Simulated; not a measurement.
# Run report: Si16H (charge +1), nudged elastic band (part 2 of 2)

Continued. System: Si16H (defect cell, 17 atoms in the cell, total charge +1). Method: DFT PBE, scalar-relativistic, plane waves, PAW, no spin polarisation; cutoff 420 eV, 2×2×2 k-mesh, Gaussian smearing of 0.02 eV. It belongs to a series of runs on one base structure; here: band between the two ends.

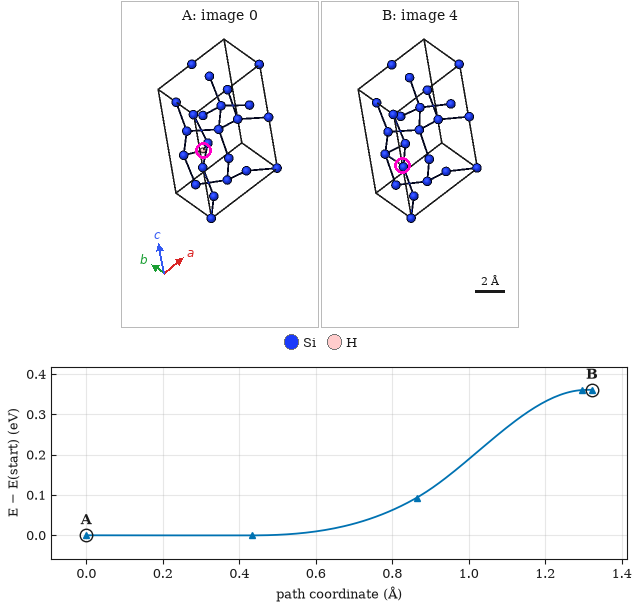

Images of the last band (counted from 0; ball-and-stick, reduced simulation cell, seen slightly off an axis), with the moving atom and its periodic copies ringed, above the energy along the path; the line is a cubic interpolation that uses the forces. No image lies above both ends; the end is 0.361 eV above the start. The path is 1.32 Å long, and H17 moves most (1.09 Å). The band converged in 14 iterations.

```
Free energy (F): -10192.282547 eV
Harris-Foulkes:  -10192.282547 eV  (|F-HF|=1.03e-8)
Internal energy: -10192.282542 eV  (E = F + TS)
E sigma→0 (E₀):  -10192.282544 eV
Entropy (-TS):   -0.000006 eV (-0.000 meV/atom)
Fermi energy:    6.311137 eV
--- Per-component energies (eV) ---
  E_band       = 74.470726
  E_kinetic    = 653.548376
  E_local      = -445.875079  (includes V_loc(G=0)·N_el)
  E_nonlocal   = 413.376103
  E_hartree    = 121.403509
  E_xc         = -883.604970
  E_vxc        = -748.823339  (∫ρ·V_xc dr)
  E_paw        = -8205.279954  (= ΣΔE_a)
  E_vpaw       = -40.561407  (= ΣTr[D̂ρ^β])
  E_aug_tail   = -0.001016  (compensation charges beyond the density's cutoff)
  E_ewald      = -1845.849510
  E_smearing   = -0.000006  (= −TS)
  E_closure    = 0.000000  (closes the sum)
  E_deformation_potential = 12.670618  (in the stress; not in F)
  Σ components = -10192.282547   (vs F -10192.282547, Δ=0.00e0)
--- Forces (eV/Å), atoms counted from 1 ---
[...]
  atom   1  Si     0.00858638    -0.00167302     0.00223280
  atom   2  Si     0.00689925     0.00225190     0.00229345
  atom   3  Si    -0.01206961    -0.00669183    -0.00110934
  atom   4  Si    -0.02015352    -0.00318366     0.00850353
  atom   5  Si    -0.00491329     0.00149253     0.00032526
  atom   6  Si     0.01113347     0.01355673    -0.01003266
  atom   7  Si     0.00639642    -0.03401358     0.03967573
  atom   8  Si     0.00549743     0.00614108    -0.01234429
  atom   9  Si    -0.01522100     0.00143697    -0.00198482
  atom  10  Si     0.00845032    -0.00229960    -0.00110651
  atom  11  Si    -0.01288426     0.00220586     0.00444479
  atom  12  Si     0.01780434    -0.00032017     0.00164506
  atom  13  Si    -0.00679632    -0.00196877     0.00082536
  atom  14  Si     0.01150610    -0.00064768     0.00048496
  atom  15  Si    -0.01656933    -0.00403578     0.00128262
  atom  16  Si     0.00559304     0.00788927    -0.00887574
  atom  17  H      0.00675480     0.01986763    -0.02623483
  max |Σ_I F_I| component: 2.54e-5 eV/Å
--- Band table (eV; the first three rows and the last of 8) ---
  k-point 0: bands = ["-5.8224", "-3.8557", "-3.3498", "-3.3367", "-3.2980", "-2.1356", "-1.5798", "-1.5275", "-1.5062", "-1.4951", "-1.4769", "-0.9495", "-0.7332", "-0.6407", "-0.5924", "2.4618", "3.4217", "3.4575", "3.4778", "3.4844", "3.5002", "4.4904", "5.0327", "5.0486", "5.0665", "5.0984", "5.1175", "5.1698", "5.1745", "5.9296", "6.2323", "6.3610", "6.5134", "6.8490", "7.0079", "7.0228", "7.0265", "7.1295", "7.7294", "7.7832", "7.8402", "7.8910", "8.5353", "8.7712", "8.9273", "9.2302", "9.5347", "9.5448", "9.6077"]
  k-point 1: bands = ["-5.1929", "-4.8481", "-3.6097", "-3.0123", "-2.9477", "-2.9221", "-2.8992", "-2.8743", "-0.4686", "-0.1775", "-0.1324", "-0.1261", "-0.0399", "-0.0078", "1.3047", "2.3690", "2.4989", "2.7071", "2.7988", "2.8133", "2.8495", "2.8544", "3.7666", "4.0202", "4.0575", "4.0957", "4.1193", "4.1778", "5.3198", "5.4495", "5.5502", "5.5521", "7.2885", "7.7059", "7.7968", "7.8119", "7.8692", "7.9395", "8.2438", "8.3587", "9.2797", "9.7637", "9.7816", "9.8361", "9.9138", "10.6241", "10.7223", "10.7546", "10.8283"]
  k-point 2: bands = ["-5.1871", "-4.8537", "-3.6182", "-3.0031", "-2.9485", "-2.9235", "-2.9028", "-2.8735", "-0.4329", "-0.1726", "-0.1332", "-0.1319", "-0.0395", "-0.0066", "1.2491", "2.3682", "2.5006", "2.7114", "2.7969", "2.8119", "2.8465", "2.8542", "3.7880", "4.0204", "4.0497", "4.0987", "4.1177", "4.1772", "5.3341", "5.4563", "5.5435", "5.5501", "7.3236", "7.6993", "7.8017", "7.8121", "7.8661", "7.9407", "8.2544", "8.3563", "9.2512", "9.7607", "9.7869", "9.8318", "9.9113", "10.6052", "10.7260", "10.7573", "10.8253"]
  k-point 7: bands = ["-5.2358", "-4.8236", "-3.4729", "-2.9943", "-2.9842", "-2.9191", "-2.9132", "-2.8916", "-0.9379", "-0.1549", "-0.0784", "-0.0590", "-0.0457", "0.0021", "1.9524", "2.3460", "2.4863", "2.7412", "2.7540", "2.7568", "2.8094", "2.8193", "3.5307", "4.0675", "4.1023", "4.1130", "4.1472", "4.1684", "5.3022", "5.5337", "5.5618", "5.5952", "6.5627", "7.6155", "7.8175", "7.8423", "7.9049", "7.9308", "8.2916", "8.3683", "9.3490", "9.6492", "9.8433", "9.8982", "10.3938", "10.6254", "10.7273", "10.7487", "10.7822"]
this run last wrote the band of iteration 14 to [file]
--- NEB band (5 images, 14 band iterations, 453 SCF iterations) ---
  forward barrier  = 0.360490 eV
  backward barrier = -0.000554 eV
  lagrangian_above_aufbau_ev (what the smearing adds, to first order; not taken off the barriers): saddle image -0.000000 eV, end points -0.000000 and -0.000001 eV
  climbing image's point = of a kind that is not told: the force calls were inconclusive, a negative curvature could not be distinguished from the path's own, the only one lies far off the path, or fixed occupations may fill a level only in part (lowest curvatures found: -2.24 and 0.46 eV/Å²)
  energies are F+E_penalty+E_count in eV, relative to image 0
  image     s (Å)  Δ vs image 0  max|band force component| (eV/Å)
      0    0.0000      0.000000                                 —
      1    0.4322     -0.000279                          1.162e-3
      2    0.8645      0.093522                          7.624e-3
  *   3    1.2970      0.360490                          3.745e-2
      4    1.3223      0.361044                                 —
  climbing-image geometry (image 3):
  cell:  # Å, volume = 320.2060 Å³
    - [0.0, 5.43, 5.43]
    - [5.43, 0.0, 5.43]
    - [5.43, 5.43, 0.0]
  atoms:
    - { symbol: Si, position: [-0.002492424329662878, 0.006612652208703251, 0.005251069645701075] }
    - { symbol: Si, position: [0.13501001025302561, 0.12375661847335286, 0.12329979956442122] }
    - { symbol: Si, position: [0.007848554674180538, -0.006902950997694015, 0.49831700019291936] }
    - { symbol: Si, position: [0.13429690468431155, 0.10508218838378391, 0.6331150661909241] }
    - { symbol: Si, position: [0.007796076995196521, 0.498597233845453, -0.006472029186300021] }
    - { symbol: Si, position: [0.1336988886811319, 0.6345555134349836, 0.10488683103316165] }
    - { symbol: Si, position: [0.0040874847462558095, 0.5004026227691403, 0.4984684718939157] }
    - { symbol: Si, position: [0.14392499913564166, 0.6169411729802947, 0.6173032363462844] }
    - { symbol: Si, position: [0.5076388849658586, -0.0041834036686465015, -0.0042041728586701965] }
    - { symbol: Si, position: [0.6248213720203165, 0.12368234117453014, 0.12337254303018896] }
    - { symbol: Si, position: [0.5075664449251281, -0.0069429772673038626, 0.4983901760879673] }
    - { symbol: Si, position: [0.6355252442919443, 0.11424167517566058, 0.6215642003140927] }
    - { symbol: Si, position: [0.5069250012986525, 0.498536032652774, -0.006311031613366658] }
    - { symbol: Si, position: [0.6354487120575629, 0.6217811439185448, 0.1142735078174153] }
    - { symbol: Si, position: [0.5149610821072412, 0.488478159197784, 0.48874434672929234] }
    - { symbol: Si, position: [0.6289058175784757, 0.6168658442604072, 0.6174454186569444] }
    - { symbol: H, position: [0.1500299959147391, 0.3513820159582327, 0.35683159615511023] }
```

The last band as extended XYZ (Å, eV, eV/Å):
```
17
Lattice="0.0000 5.4300 5.4300 5.4300 0.0000 5.4300 5.4300 5.4300 0.0000" Properties=species:S:1:pos:R:3:forces:R:3 image=0 energy=-10192.64304
Si    0.0764   -0.0102    0.1282   -0.0050   0.0130   0.0035
Si    1.3620    1.3698    1.5117    0.0083  -0.0071  -0.0094
Si    2.7135    2.6629    0.1057   -0.0135   0.0036   0.0035
Si    3.8645    4.2809    1.3027    0.0053  -0.0060  -0.0012
Si    2.7339   -0.0047    2.8152   -0.0067   0.0087   0.0096
Si    4.0637    1.2944    4.2396    0.0075  -0.0029  -0.0085
Si    5.5609    2.5835    3.0000   -0.0003  -0.0034   0.0030
Si    6.8363    4.1031    4.2186    0.0035  -0.0066  -0.0102
Si   -0.0222    2.7447    2.7930    0.0003   0.0000  -0.0013
Si    1.3537    4.0969    4.1093    0.0049  -0.0032   0.0039
Si    2.5674    5.5830    2.7542   -0.0013   0.0021   0.0008
Si    4.0469    6.8048    4.1066    0.0026  -0.0032   0.0033
Si    2.7240    2.7753    5.4742   -0.0032  -0.0031  -0.0017
Si    4.0621    4.0878    6.8673   -0.0014   0.0002  -0.0036
Si    5.3646    5.4323    5.4715    0.0019   0.0040  -0.0005
Si    6.6837    6.8928    6.7375   -0.0027   0.0048   0.0017
H     4.3974    3.6427    2.6746   -0.0003  -0.0008   0.0070
17
Lattice="0.0000 5.4300 5.4300 5.4300 0.0000 5.4300 5.4300 5.4300 0.0000" Properties=species:S:1:pos:R:3:forces:R:3 image=1 energy=-10192.64332
Si    0.1011   -0.0472    0.1536   -0.0007  -0.0004   0.0001
Si    1.3722    1.3965    1.4844   -0.0001   0.0000   0.0004
Si    2.6501    2.7150    0.0274    0.0004   0.0004   0.0005
Si    3.8462    4.2607    1.2855   -0.0001   0.0000   0.0000
Si    2.7368    0.0213    2.7974    0.0001  -0.0001  -0.0001
Si    4.0836    1.2582    4.2668    0.0006   0.0006  -0.0006
Si    5.5397    2.5636    2.9799   -0.0010  -0.0001   0.0003
Si    6.7639    4.1520    4.1475    0.0000  -0.0004   0.0000
Si   -0.0241    2.7485    2.7785    0.0000  -0.0001   0.0002
Si    1.3644    4.0732    4.1100    0.0000  -0.0002  -0.0001
Si    2.5852    5.5603    2.7615    0.0001  -0.0006  -0.0007
Si    4.0299    6.8305    4.0990   -0.0003  -0.0001  -0.0001
Si    2.7288    2.7480    5.4780    0.0002   0.0001  -0.0001
Si    4.0513    4.0896    6.8590    0.0002  -0.0001   0.0003
Si    5.3360    5.4550    5.4677   -0.0003  -0.0002  -0.0001
Si    6.6947    6.8631    6.7477   -0.0001   0.0001   0.0003
H     4.1927    3.3192    2.5410    0.0011   0.0011  -0.0003
17
Lattice="0.0000 5.4300 5.4300 5.4300 0.0000 5.4300 5.4300 5.4300 0.0000" Properties=species:S:1:pos:R:3:forces:R:3 image=2 energy=-10192.54952
Si    0.0929   -0.0309    0.1071    0.0071  -0.0991   0.0997
Si    1.3619    1.4155    1.4370    0.0013  -0.0099   0.0187
Si    2.6418    2.7469   -0.0063   -0.0677  -0.0304  -0.0435
Si    3.9198    4.1851    1.3210   -0.1596   0.0054  -0.0025
Si    2.7033    0.0326    2.7722    0.0174   0.0076   0.0053
Si    4.0578    1.2720    4.2342    0.0342  -0.0662   0.0668
Si    5.4917    2.6045    2.9024    0.0708  -0.2116   0.2135
Si    6.7181    4.1735    4.1228   -0.0067   0.0297  -0.0422
Si   -0.0312    2.7529    2.7535   -0.0090  -0.0010   0.0009
Si    1.3621    4.0696    4.0904    0.0013  -0.0182   0.0100
Si    2.6414    5.5131    2.7587   -0.0684   0.0439   0.0298
Si    4.0272    6.8453    4.0906    0.0178  -0.0003   0.0003
Si    2.7035    2.7346    5.4735    0.0167  -0.0057  -0.0073
Si    4.0223    4.0890    6.8476    0.0082  -0.0016   0.0015
Si    5.3156    5.4652    5.4714   -0.0163  -0.0072   0.0064
Si    6.7176    6.8147    6.7627   -0.0068   0.0411  -0.0310
H     3.9704    2.9913    2.5211    0.1597   0.3236  -0.3263
17
Lattice="0.0000 5.4300 5.4300 5.4300 0.0000 5.4300 5.4300 5.4300 0.0000" Properties=species:S:1:pos:R:3:forces:R:3 image=3 energy=-10192.28255
Si    0.0644    0.0150    0.0224    0.0086  -0.0017   0.0022
Si    1.3415    1.4026    1.4051    0.0069   0.0023   0.0023
Si    2.6684    2.7485    0.0051   -0.0121  -0.0067  -0.0011
Si    4.0084    4.1670    1.2998   -0.0202  -0.0032   0.0085
Si    2.6722    0.0072    2.7497   -0.0049   0.0015   0.0003
Si    4.0152    1.2955    4.1716    0.0111   0.0136  -0.0100
Si    5.4239    2.7289    2.7394    0.0064  -0.0340   0.0397
Si    6.7019    4.1335    4.1315    0.0055   0.0061  -0.0123
Si   -0.0455    2.7336    2.7338   -0.0152   0.0014  -0.0020
Si    1.3415    4.0627    4.0644    0.0084  -0.0023  -0.0011
Si    2.6686    5.4623    2.7184   -0.0129   0.0022   0.0044
Si    3.9954    6.8260    4.0712    0.0178  -0.0003   0.0016
Si    2.6728    2.7183    5.4597   -0.0068  -0.0020   0.0008
Si    3.9968    4.0710    6.8268    0.0115  -0.0006   0.0005
Si    5.3063    5.4501    5.4487   -0.0166  -0.0040   0.0013
Si    6.7023    6.7677    6.7645    0.0056   0.0079  -0.0089
H     3.8456    2.7523    2.7227    0.0068   0.0199  -0.0262
17
Lattice="0.0000 5.4300 5.4300 5.4300 0.0000 5.4300 5.4300 5.4300 0.0000" Properties=species:S:1:pos:R:3:forces:R:3 image=4 energy=-10192.28199
Si    0.0430   -0.0009   -0.0009    0.0046   0.0000   0.0000
Si    1.3208    1.3842    1.3842   -0.0007   0.0003   0.0003
Si    2.6499    2.7292   -0.0131   -0.0039  -0.0013   0.0037
Si    3.9915    4.1483    1.2799    0.0010   0.0011   0.0016
Si    2.6499   -0.0131    2.7292   -0.0039   0.0037  -0.0013
Si    3.9915    1.2799    4.1483    0.0010   0.0016   0.0011
Si    5.4066    2.7152    2.7152   -0.0063   0.0021   0.0021
Si    6.6826    4.1140    4.1140    0.0046  -0.0008  -0.0008
Si   -0.0665    2.7142    2.7142   -0.0027   0.0004   0.0004
Si    1.3210    4.0441    4.0441    0.0005   0.0007   0.0007
Si    2.6509    5.4413    2.6998   -0.0065  -0.0008   0.0008
Si    3.9766    6.8069    4.0522    0.0066   0.0006  -0.0006
Si    2.6509    2.6998    5.4413   -0.0065   0.0008  -0.0008
Si    3.9766    4.0522    6.8069    0.0066  -0.0006   0.0006
Si    5.2864    5.4309    5.4309   -0.0069  -0.0017  -0.0017
Si    6.6840    6.7471    6.7471    0.0037  -0.0039  -0.0039
H     3.8273    2.7163    2.7163    0.0088  -0.0022  -0.0022
```

This output came from the following input.

The input:
```yaml
crystal:
  lattice:
    - [0.0, 5.43, 5.43]
    - [5.43, 0.0, 5.43]
    - [5.43, 5.43, 0.0]
  atoms:
    - { symbol: Si, position: [0.00383341, 0.01977342, -0.00570621] }
    - { symbol: Si, position: [0.13992239, 0.13847448, 0.11234723] }
    - { symbol: Si, position: [0.00507519, 0.01438461, 0.48533667] }
    - { symbol: Si, position: [0.15829748, 0.08161651, 0.63008113] }
    - { symbol: Si, position: [0.00704659, 0.5114047, -0.00791757] }
    - { symbol: Si, position: [0.13538498, 0.64538499, 0.10299294] }
    - { symbol: Si, position: [0.00208363, 0.5504033, 0.47370605] }
    - { symbol: Si, position: [0.13677551, 0.64013861, 0.61885432] }
    - { symbol: Si, position: [0.51195945, 0.00240777, -0.00649493] }
    - { symbol: Si, position: [0.63098349, 0.12578631, 0.12351888] }
    - { symbol: Si, position: [0.53129026, -0.0240669, 0.49688486] }
    - { symbol: Si, position: [0.6320935, 0.12419357, 0.62109618] }
    - { symbol: Si, position: [0.50879977, 0.49934642, 0.00230555] }
    - { symbol: Si, position: [0.6347083, 0.62998125, 0.118106] }
    - { symbol: Si, position: [0.51005971, 0.49758865, 0.49037155] }
    - { symbol: Si, position: [0.63964896, 0.60114067, 0.62974647] }
    - { symbol: H, position: [0.1767827, 0.31577635, 0.49406618] }
total_charge: 1
basis:
  ecutwfc: 420.0
kpoints:
  mp_grid: { grid: [2, 2, 2] }
hamiltonian:
  xc: pbe
scf:
  occupations: { method: gaussian, width: 0.02 }
  lower_state_search: "off"
neb:
  images: 3
  f_tol: 0.05
  initial_path: idpp
  max_iterations: 37
  final_atoms:
    - { symbol: Si, position: [-0.00411829, 0.00395618, 0.00395618] }
    - { symbol: Si, position: [0.13329197, 0.12162489, 0.12162489] }
    - { symbol: Si, position: [0.00609511, -0.00850168, 0.49651845] }
    - { symbol: Si, position: [0.13228549, 0.1034225, 0.63166859] }
    - { symbol: Si, position: [0.00609511, 0.49651845, -0.00850168] }
    - { symbol: Si, position: [0.13228549, 0.63166859, 0.1034225] }
    - { symbol: Si, position: [0.00218755, 0.49784158, 0.49784158] }
    - { symbol: Si, position: [0.14230209, 0.61534292, 0.61534292] }
    - { symbol: Si, position: [0.50597354, -0.00612104, -0.00612104] }
    - { symbol: Si, position: [0.62313136, 0.12164228, 0.12164228] }
    - { symbol: Si, position: [0.50553856, -0.00834034, 0.49654104] }
    - { symbol: Si, position: [0.6337504, 0.11251488, 0.6198242] }
    - { symbol: Si, position: [0.50553856, 0.49654104, -0.00834034] }
    - { symbol: Si, position: [0.6337504, 0.6198242, 0.11251488] }
    - { symbol: Si, position: [0.51338262, 0.48677943, 0.48677943] }
    - { symbol: Si, position: [0.62709529, 0.61546681, 0.61546681] }
    - { symbol: H, position: [0.14782371, 0.35242225, 0.35242225] }
  order_check: true
```

Launch command:
```bash
dft run input.yaml --threads 1 --pin off --max-ram 3072MiB --backend cpu --events-out ev --progress --plain --runs-dir out
```

Results in brief:

| quantity | value |
| --- | --- |
| outcome | converged |
| highest image above the start | 0.360 eV |
| highest image above the end | −0.001 eV |
| electrons treated | 64 |
| hardware | 1 thread of Intel Xeon @ 2.50GHz (Skylake/Cascade Lake), 64 GiB of memory available, shared host |
| wall time | 8.2 min |
| peak memory | 0.84 GiB |

Notes:

The k-point mesh may be coarse for a cell of this size, so the results may not be converged.
